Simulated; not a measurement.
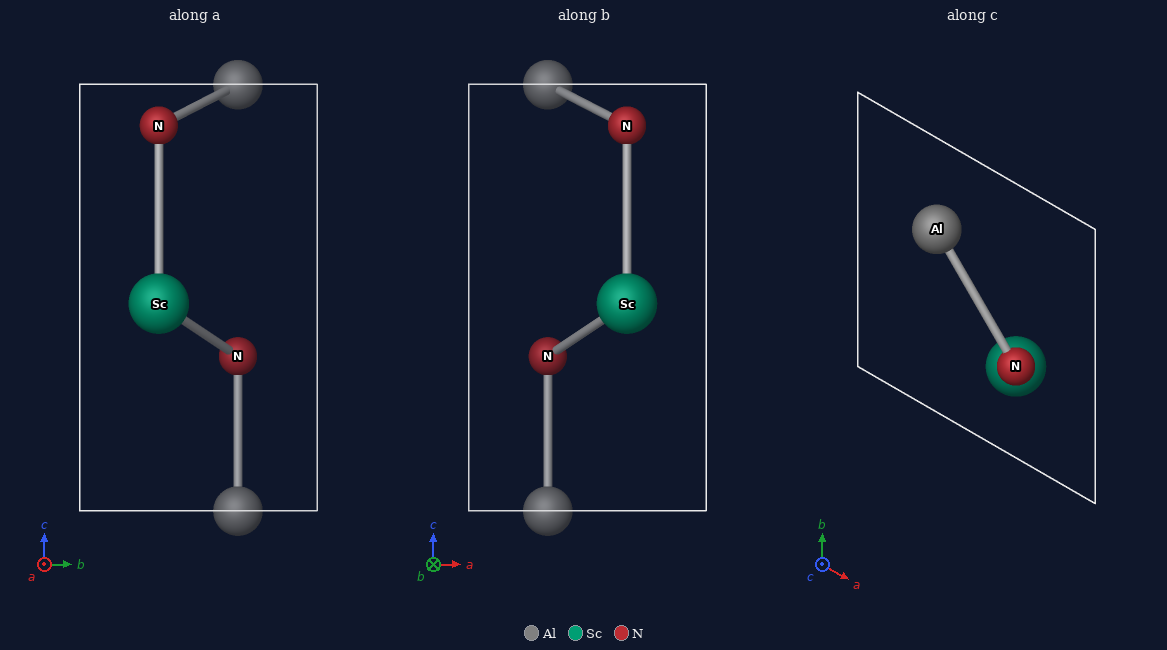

Ball-and-stick drawing of the structure, looking along the a axis, along the b axis and along the c axis. The frame is the conventional unit cell; atoms at its boundary are shown with their periodic copies.

Lattice parameters: a = 3.322 Å, b = 3.322 Å, c = 5.167 Å, α = 90.00°, β = 90.00°, γ = 120.00°.

**Put the structure into a table of Wyckoff sites, with free fractional coordinates to two decimals.**

Space group P3m1 (No. 156).
| atom | site | x | y | z |
| --- | --- | --- | --- | --- |
| Al | 1b | 0.3333 | 0.6667 | 0.00 |
| Sc | 1c | 0.6667 | 0.3333 | 0.49 |
| N | 1b | 0.3333 | 0.6667 | 0.36 |
| N | 1c | 0.6667 | 0.3333 | 0.90 |

The structure comes from a structure type filled with these elements by a generator (whether the compound takes this form wasn't checked). Earlier steps of the study, as a rule a relaxation of our own, may have changed the cell and positions, so they can lie some per cent off the listed ones. The program was used for an electronic-structure calculation on it.

The run behind this (4 atoms in its input) took 1.9 min on 2 threads of Arm Neoverse V2, with a peak memory of 1 GiB. The command was `dft run input.yaml --threads 2 --pin off --max-ram 2211MiB --backend cpu --events-out ev --progress --plain --runs-dir out`. The host was shared, and the program was a development build.
